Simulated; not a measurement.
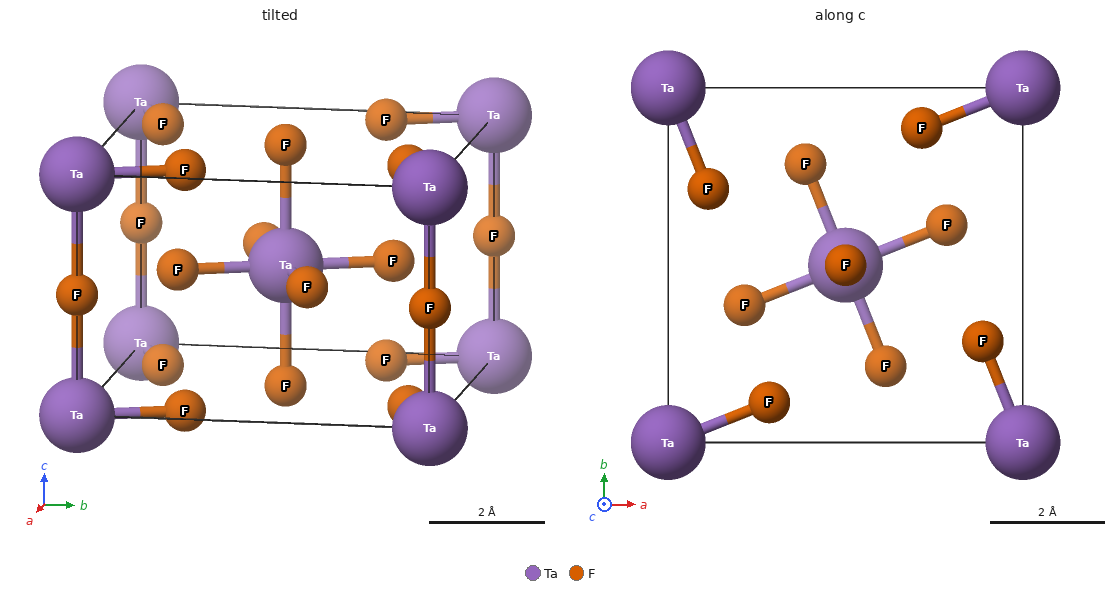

Ball-and-stick representation of a periodic structure, projected slightly off an axis and along the c axis. The conventional unit cell is outlined; an atom on or near a face, edge or corner is repeated at each equivalent position. Cell: a = 6.27 Å, b = 6.27 Å, c = 4.30 Å, α = 90.00°, β = 90.00°, γ = 90.00°.

Note that this is a generated cell, made by putting these elements into a known structure type (the compound may or may not exist in this form), and that it hasn't been relaxed. A calculation with the program used it as input.

Caption:

Answer. The solid is TaF$_{5}$. Space group I4/m (No. 87), lattice body-centred tetragonal. The cell holds 12 atoms (2 Ta, 10 F), Z = 2. Around each Ta lie six F in a distorted octahedral arrangement at about 1.9 to 2.1 Å. F takes two kinds of site: 8h with one Ta at about 1.9 Å; 2b with two Ta in a linear arrangement at about 2.1 Å. The bonds build TaF5 chains along [001].

Results below were computed with an electronic-structure code, DFT, PAW plane waves, PBEsol; the settings were 420 eV cutoff, k-points about 0.25 Å⁻¹ apart, Fermi-Dirac smearing of 0.1 eV, no spin polarisation.

Is the electronic structure metallic or gapped?

Answer. An insulator at this level, with a gap of 4.62 eV on the k-mesh.

Predict the Bader charges.

Answer. Ta +3.13 e; F -0.69 to -0.61 e.

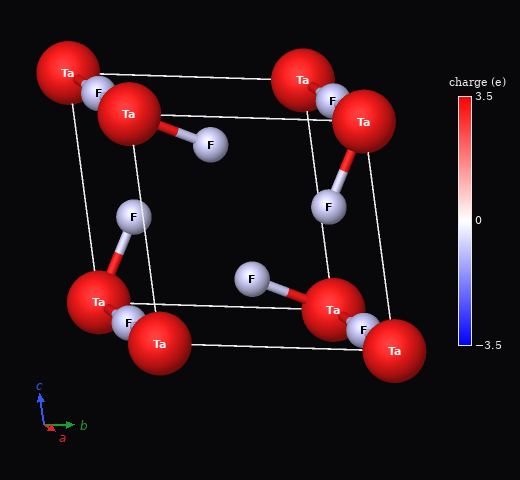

The atoms coloured by those charges. The run's cell of 6 atoms is drawn, so axes and origin can differ from the first picture.

Are forces and stress small enough to call this relaxed?

Answer. No. The largest force is 1.74 eV/Å, on F. The pressure is -11.5 GPa, so the cell would contract.
